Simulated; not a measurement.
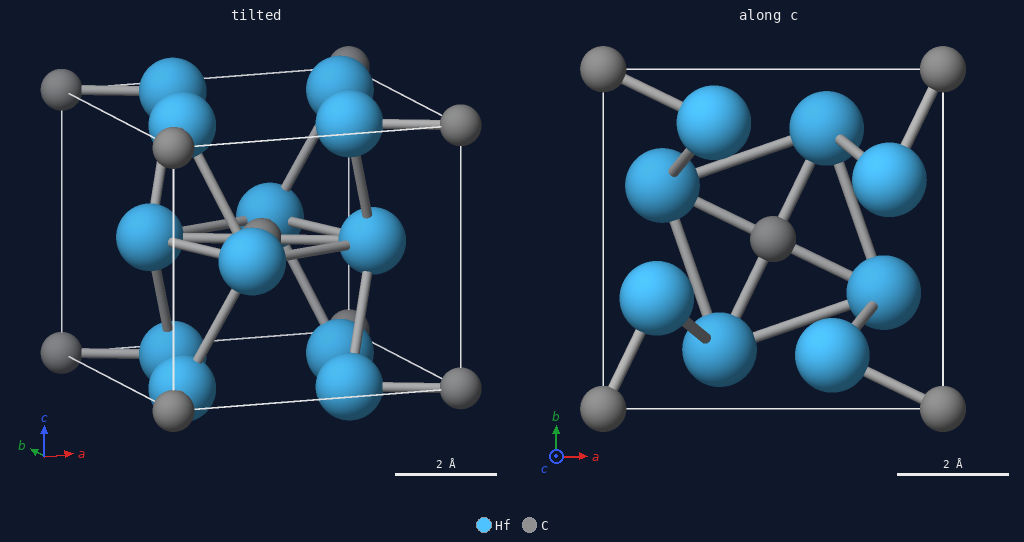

Ball-and-stick drawing of the structure, looking slightly off an axis and along the c axis. The conventional unit cell is outlined; an atom on or near a face, edge or corner is repeated at each equivalent position. Cell: a = 6.14 Å, b = 6.14 Å, c = 5.35 Å, α = 90.00°, β = 90.00°, γ = 90.00°.

The initial geometry was a structure type filled with these elements by a generator (whether the compound takes this form wasn't checked). Earlier steps of the study, as a rule a relaxation of our own, may have changed the cell and positions, so they can lie some per cent off the listed ones. It went into a calculation with the program.

Question: Characterise what is shown.

Answer: It has the composition Hf4C. Space group: I4/m (No. 87). Lattice: body-centred tetragonal. It has 10 atoms to the cell (8 Hf, 2 C). With all contacts inside bonding distance counted, the coordination numbers are Hf 6 and C 4. Some metal-metal contacts may not be counted.

The numbers come from DFT PBE, scalar-relativistic, plane waves, PAW, using a basis cut at 420 eV, k-points about 0.16 Å⁻¹ apart, Gaussian smearing of 0.1 eV, no spin polarisation.

Question: Is it conducting or gapped at this level?

Answer: No gap: in this calculation bands cross the Fermi level.

Question: What charge does Bader's analysis assign to each element?

Answer: Hf +0.45 e; C -1.79 e.

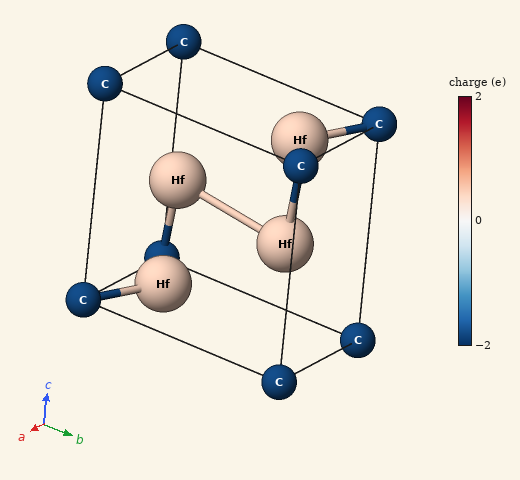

The atoms coloured by those charges. The run's cell of 5 atoms is drawn, so axes and origin can differ from the first picture.

Question: Is this an equilibrium geometry for the method given?

Answer: Yes. All forces vanish to within 0.01 eV/Å. The pressure is 0.0 GPa, close to zero.

The PBE single point behind this (5 atoms in its input) took 6.7 min (wall time) on one thread of Intel Xeon at 2.5 GHz (Skylake/Cascade Lake), with a peak memory of 1.2 GiB. The command was `dft run input.yaml --threads 1 --pin off --max-ram 2560MiB --backend cpu --events-out ev --progress --plain --runs-dir out`. The host was shared, and the program was a development build.
